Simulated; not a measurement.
Band-structure calculation, with input and output: HfSiO4 (part 1 of 2)

System: HfSiO4 (12 atoms in the cell).
Method: DFT, r2SCAN, plane waves, PAW, no spin polarisation.

The structure was built on a prototype by a generator; it need not be a known phase. The geometry comes from this level: r2SCAN. Figures and captions count atoms from 1; the log counts them from 0 in places.

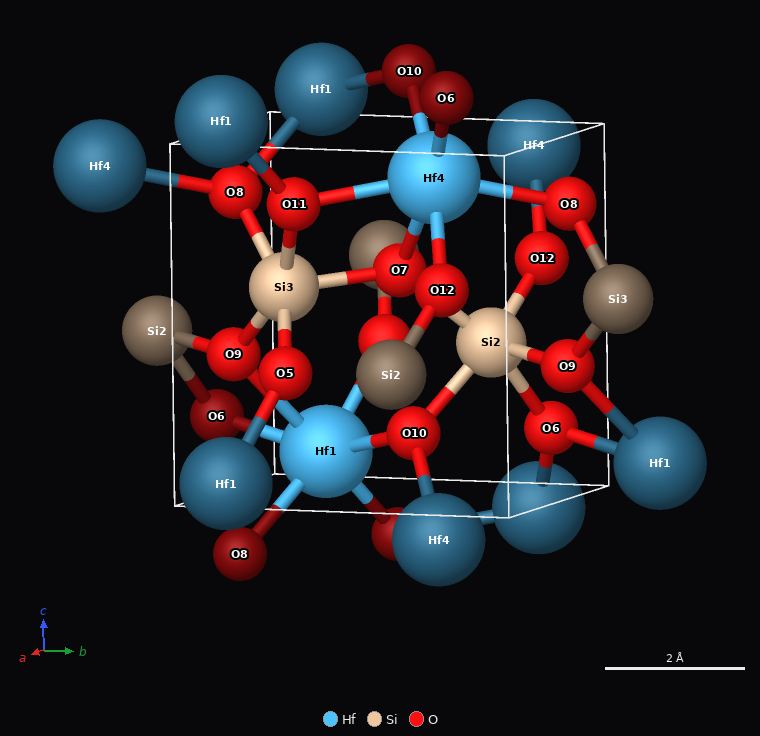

The input geometry (ball-and-stick view of the cell of the calculation, seen slightly off an axis; neighbours outside the cell are drawn fainter; atoms are numbered from 1 in the order of the input). An atom can appear more than once, as a periodic image.

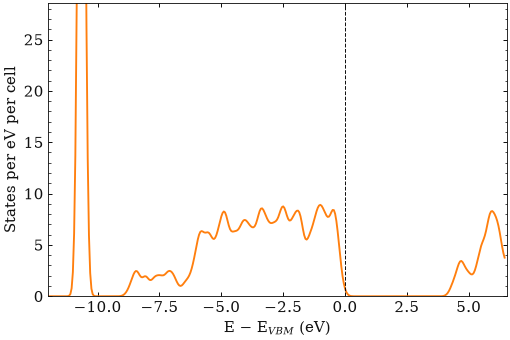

Density of states (the curve is built from the levels of the k mesh with Gaussians 0.3 eV wide, which also blur the band edges), with energies from the valence-band top. There is a gap of 4.18 eV on the k-point mesh. Small ripples come from the finite k-point mesh.

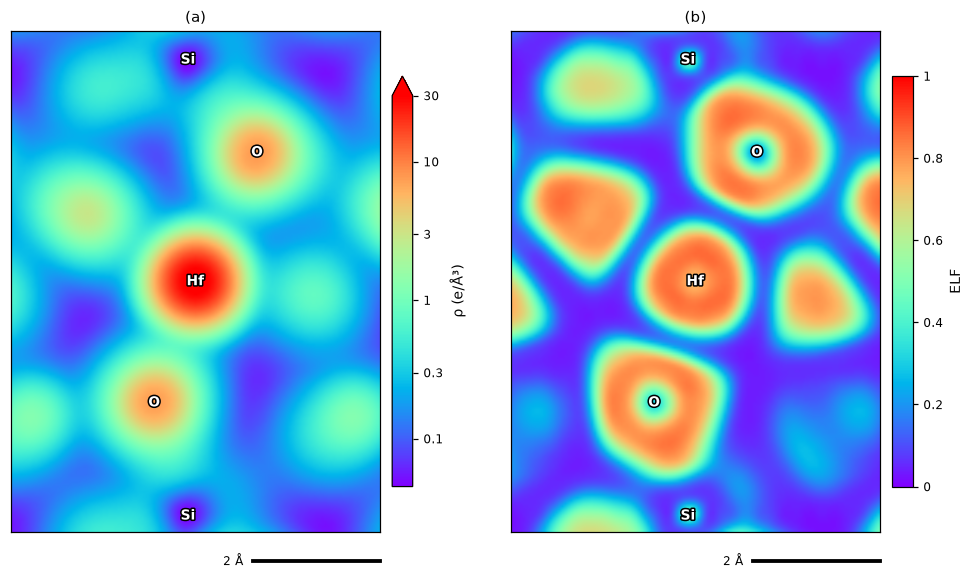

(a) valence electron density; (b) ELF on the (101) plane of the conventional cell. The section cuts through Si, Hf and O sites. Hf–O (2.24 Å): ρ is about 0.5 e/Å³ halfway; the ELF peaks at about 0.85 in the valence shell of O, 0.6 Å from its nucleus, and drops to about 0.15 between the two atoms. Away from the nuclei the density in this plane falls to 0.05 e/Å³ at its lowest. The strong features right at Hf lie inside the PAW spheres (semicore, d or f shells) and say nothing about bonding. The plotted fields are those of the smooth pseudo-waves, so they aren't physical inside the PAW spheres.

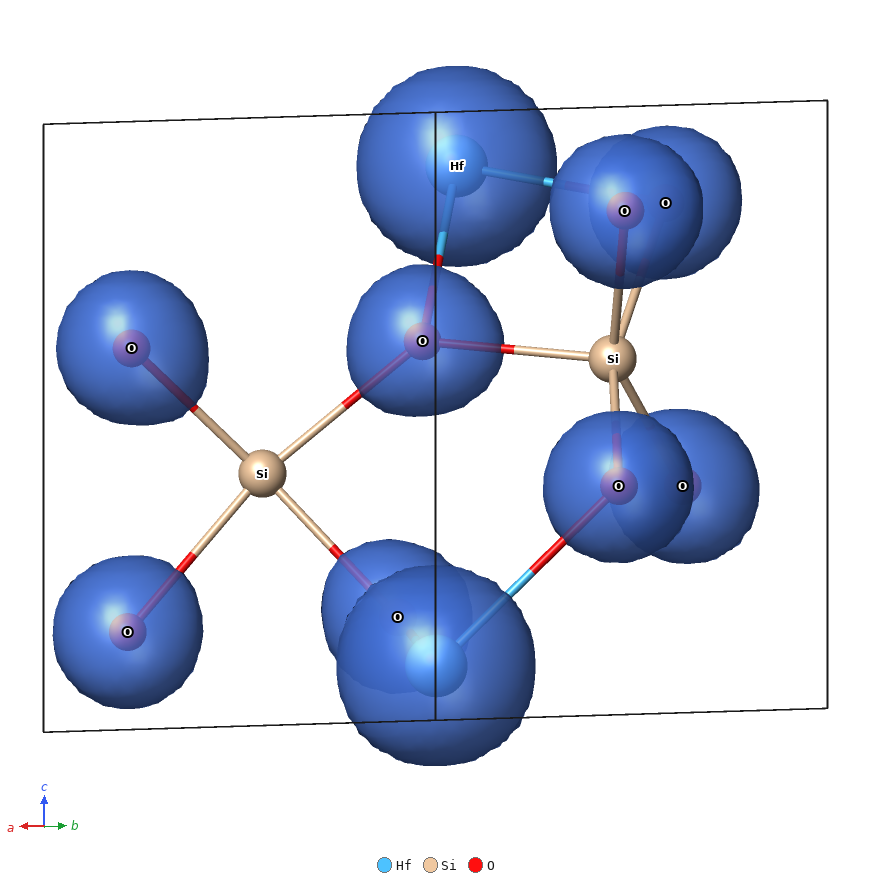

Isosurface of the valence pseudo-density at 1.5 e/Å³ (blue), seen along [110]. Sticks mark near contacts. The outline is the cell set on symmetry axes. At this value the density breaks into separate islands; it holds about 65 % of the electrons treated as valence (semicore included). It is pinched off along the Si–O (1.64 Å), Hf–O (1.98 Å), Si–O (1.73 Å) and Si–O (1.82 Å) contacts. On the grid the lowest density along these lines, outside the cores, is 1 e/Å³ (Si–O, 1.64 Å), 0.91 e/Å³ (Hf–O, 1.98 Å), 0.78 e/Å³ (Si–O, 1.73 Å) and 0.58 e/Å³ (Si–O, 1.82 Å).

The input and output of the run follow.

## Input file
```yaml
crystal:
  lattice:
    - [4.5996333747, 0.0, 0.0991799474]
    - [0.0, 5.0918150055, 0.0]
    - [0.1027289893, 0.0, 5.2936773285]
  atoms:
    - { symbol: Hf, position: [0.2239247737, 0.2219831542, 0.0893877015] }
    - { symbol: Si, position: [0.3033393262, 0.7448363798, 0.4143713555] }
    - { symbol: Si, position: [0.6966606738, 0.2448363798, 0.5856286445] }
    - { symbol: Hf, position: [0.7760752263, 0.7219831542, 0.9106122985] }
    - { symbol: O, position: [-0.0469234229, 0.3223398915, 0.3731099684] }
    - { symbol: O, position: [0.0639219921, 0.8489808366, 0.160609322] }
    - { symbol: O, position: [0.499428881, 0.5322447639, 0.623966238] }
    - { symbol: O, position: [0.5401526416, 1.0556149738, 0.8286867032] }
    - { symbol: O, position: [0.500571119, 1.0322447639, 0.376033762] }
    - { symbol: O, position: [0.4598473584, 0.5556149738, 0.1713132968] }
    - { symbol: O, position: [0.9360780079, 0.3489808366, 0.839390678] }
    - { symbol: O, position: [1.0469234229, 0.8223398915, 0.6268900316] }
kpoints:
  mp_grid: { grid: [6, 6, 6] }
  band_path:
    path:
      - [0.0, 0.0, 0.0]
      - [0.0, -0.5, 0.0]
      - [0.0, -0.5, 0.5]
      - [0.0, 0.0, 0.5]
      - [0.5, 0.0, 0.5]
      - [0.5, -0.5, 0.5]
      - [0.5, -0.5, 0.0]
      - [0.5, 0.0, 0.0]
      - [0.0, 0.296875, 0.0]
      - [0.0, -0.25, 0.0]
    npoints: 1
hamiltonian:
  xc: r2scan
scf:
  occupations: { method: fixed }
  n_extra_bands: 7
output:
  forces: true
  stress: true
  eigenvalues: true
  write_density: true
  write_potential: true
  elf: true
  volumetric_format: npy
```

## Log
```
scf.n_extra_bands = 7 over 54 filled bands (N_el = 108.0): the run solves 61 bands
Engine: dft, x86_64-unknown-linux-gnu
Pseudopotentials: kind: paw
Pseudopotential: Hf, paw, valence charge 26, recommended cutoff 500 eV (meta_gga), Hf.paw
Pseudopotential: Si, paw, valence charge 4, recommended cutoff 500 eV (meta_gga), Si.paw
Pseudopotential: O, paw, valence charge 6, recommended cutoff 500 eV (meta_gga), O.paw
Functional definition: r2SCAN
  parameter k0 = 0.174
  parameter k1 = 0.065
  parameter a1 = 4.9479
  exchange = r2scan_x(k0 = k0, k1 = k1, a1 = a1)
  correlation = r2scan_c
Crystal: 12 atoms, lattice volume = 123.929 Å³
Basis set: ecut = 500 eV, 3161 PW (Γ), exchange–correlation on 144×160×160 points (64 copies of the dense FFT grid, shifted against one another)
Bands: 61, of which v1, the nominal top of the filled ones, is band 54 counted from 1 (53 counted from 0)
Symmetry: 2 space group operations
Space group: P21 (ITA 4), of the structure as read, at distance tolerance 5.0e-5 Å
k-points: 80 of 216 (time reversal used)
Non-local potential: Hf, projectors of the file, l = 0: 3, l = 1: 2, l = 2: 2, l = 3: 3
Non-local potential: Si, projectors of the file, l = 0: 2, l = 1: 2, l = 2: 2
Non-local potential: O, projectors of the file, l = 0: 2, l = 1: 2, l = 2: 1
PAW form: soft (Blöchl's): semilocal exchange-correlation on the pseudo side does not see the compensation charge
PAW frozen core: Hf, regenerated for the run's functional (the file was generated under x = pbe(κ = 0.804, μ = 0.2195149727645171), c = pbe(β = 0.06672455060314922))
PAW frozen core: Si, regenerated for the run's functional (the file was generated under x = pbe(κ = 0.804, μ = 0.2195149727645171), c = pbe(β = 0.06672455060314922))
PAW frozen core: O, regenerated for the run's functional (the file was generated under x = pbe(κ = 0.804, μ = 0.2195149727645171), c = pbe(β = 0.06672455060314922))
PAW one-centre angular grid: Hf, 974 points (default); XC on 160 Gauss nodes
PAW one-centre angular grid: Si, 302 points (default); XC on 160 Gauss nodes
PAW one-centre angular grid: O, 302 points (default); XC on 160 Gauss nodes
Initial density: superposition of atomic densities (neutral atoms: chi_scale 0, normalization atom), corrected by the library's trained network
Initial wavefunctions: pseudopotential atomic-orbital guess
Functional: x = r2scan, c = r2scan; τ floored in thin density (d = 2e-4 eV/Å³)
SCF iter   1: F=—  HF=-37309.601519 eV  |F-HF|=—  |Δ(HF+E_count)|=         —  Δρ=1.12e-2  dr2=1.39e-1  dr2_τ=8.75e-1  ethr=1.77e-3  ⟨swp⟩=5.0  Hψ=17648  notcnv=0  defer=366
preconditioner: auto → Resta (q_TF=auto, 2.666 Å⁻¹)  ε∞=5.0  [insulator: Δε(μ)=4.325 eV  Ē_g=17.103 eV  n_scr=30 (ndim 8)  ℏωp=34.0 eV  f_vac=0.020  ε∞_Penn≈5.0]
SCF iter   2: F=—  HF=-37309.902731 eV  |F-HF|=—  |Δ(HF+E_count)|=   3.01e-1  Δρ=6.37e-3  dr2=3.78e-2  dr2_τ=4.00e-3  ethr=1.28e-4  ⟨swp⟩=2.0  Hψ=10246  notcnv=0  defer=394
SCF iter   3: F=—  HF=-37309.900733 eV  |F-HF|=—  |Δ(HF+E_count)|=   2.00e-3  Δρ=3.51e-3  dr2=7.85e-3  dr2_τ=1.13e-3  ethr=3.50e-5  ⟨swp⟩=2.0  Hψ=8000  notcnv=0  defer=400
SCF iter   4: F=—  HF=-37309.900249 eV  |F-HF|=—  |Δ(HF+E_count)|=   4.85e-4  Δρ=8.24e-4  dr2=7.45e-4  dr2_τ=1.42e-4  ethr=7.27e-6  ⟨swp⟩=2.0  Hψ=8000  notcnv=0  defer=400
SCF iter   5: F=—  HF=-37309.899894 eV  |F-HF|=—  |Δ(HF+E_count)|=   3.55e-4  Δρ=2.27e-4  dr2=4.36e-5  dr2_τ=5.56e-6  ethr=6.90e-7  ⟨swp⟩=2.0  Hψ=8289  notcnv=0  defer=400
SCF iter   6: F=—  HF=-37309.900005 eV  |F-HF|=—  |Δ(HF+E_count)|=   1.11e-4  Δρ=9.28e-5  dr2=8.64e-6  dr2_τ=1.38e-6  ethr=4.04e-8  ⟨swp⟩=2.0  Hψ=8560  notcnv=0  defer=86
SCF iter   7: F=—  HF=-37309.900005 eV  |F-HF|=—  |Δ(HF+E_count)|=   4.51e-7  Δρ=2.42e-5  dr2=6.11e-7  dr2_τ=7.93e-8  ethr=8.00e-9  ⟨swp⟩=2.0  Hψ=8480  notcnv=0  defer=87
SCF iter   8: F=-37309.900005 eV  HF=-37309.900005 eV  |F-HF|=2.69e-8  |Δ(HF+E_count)|=   1.21e-7  Δρ=7.35e-6  dr2=5.80e-8  dr2_τ=6.58e-9  ethr=9.26e-11  ⟨swp⟩=15.9  Hψ=44707  notcnv=0
SCF 1 converged in 8 iterations: F = -37309.900005 eV  dr2 = 5.80e-8
  greatest PAW one-centre occupation: 0.999 electrons in one spin orbital (limit 2), on the Hf atom at site 0 (counted from 0), in its partial waves of l = 3
NSCF: frozen V_eff on 10 k-points
SCF converged after 8 iterations
Free energy (F): -37309.900005 eV
Harris-Foulkes:  -37309.900005 eV  (|F-HF|=2.69e-8)
Internal energy: -37309.900005 eV  (E = F + TS)
E sigma→0 (E₀):  -37309.900005 eV
Fermi energy:    11.074364 eV
```

Run time: the r2SCAN single point behind this (12 atoms in its input) took 6.9 s (wall time) on one NVIDIA H100 GPU, with 2 threads of AMD EPYC 7R13 (Zen 3). The host was shared with other jobs. The program was a development build.
